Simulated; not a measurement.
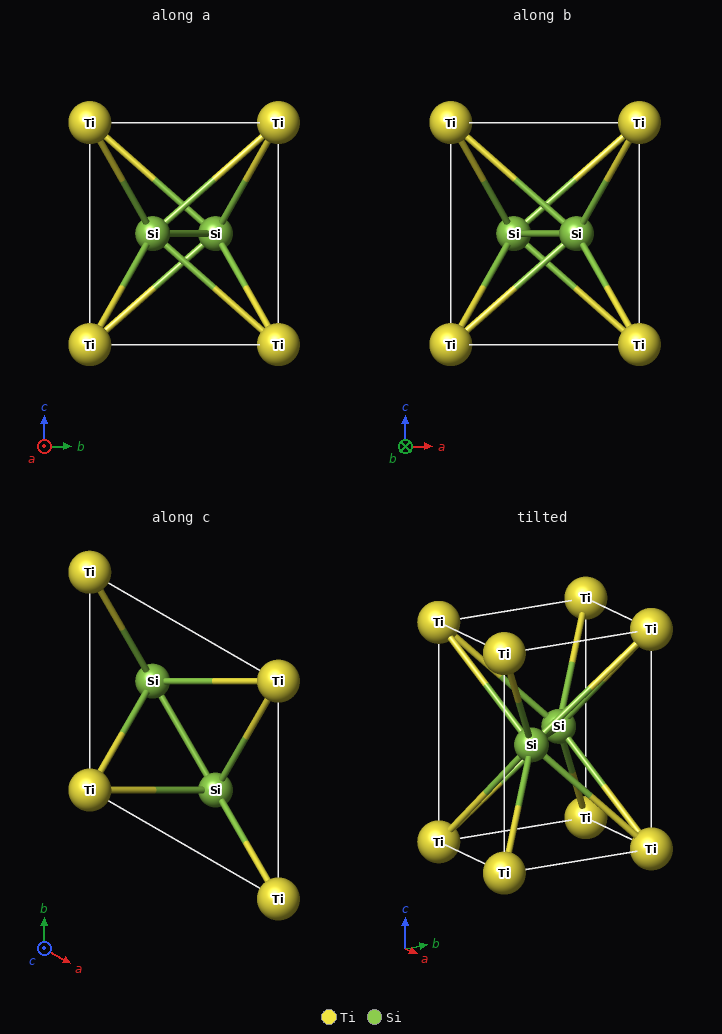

Ball-and-stick drawing of the structure, looking along the a axis, along the b axis, along the c axis and slightly off an axis. Lines trace the edges of the conventional unit cell.

Lattice parameters: a = 3.5773 Å, b = 3.5773 Å, c = 3.6469 Å, α = 90.000°, β = 90.000°, γ = 120.000°.

**Set out the cell and atoms as a CIF with its space group and independent sites.**

```cif
data_structure
_symmetry_space_group_name_H-M 'P 6/m m m'
_symmetry_Int_Tables_number 191
_cell_length_a 3.5773
_cell_length_b 3.5773
_cell_length_c 3.6469
_cell_angle_alpha 90.000
_cell_angle_beta 90.000
_cell_angle_gamma 120.000
_cell_volume 40.42
loop_
_atom_site_label
_atom_site_type_symbol
_atom_site_symmetry_multiplicity
_atom_site_Wyckoff_symbol
_atom_site_fract_x
_atom_site_fract_y
_atom_site_fract_z
_atom_site_occupancy
Ti1 Ti 1 a 0.0000 0.0000 0.0000 1
Si1 Si 2 d 0.3333 0.6667 0.5000 1
```

What is drawn is a generated cell, made by putting these elements into a known structure type (the compound may or may not exist in this form); it hasn't been relaxed. It was run through an electronic-structure code as a DFT input.

At this level of theory the cell isn't at rest (compressed, at 23 GPa), so its distances can differ from those at equilibrium, the more so the softer the solid.

Time and hardware: the run behind this (3 atoms in its input) took 66 s of wall time on one thread (processor not recorded). Launch command: `dft run input.yaml --threads 1 --pin off --max-ram 2560MiB --backend cpu --events-out ev --progress --plain --runs-dir out`. The program was a development build.
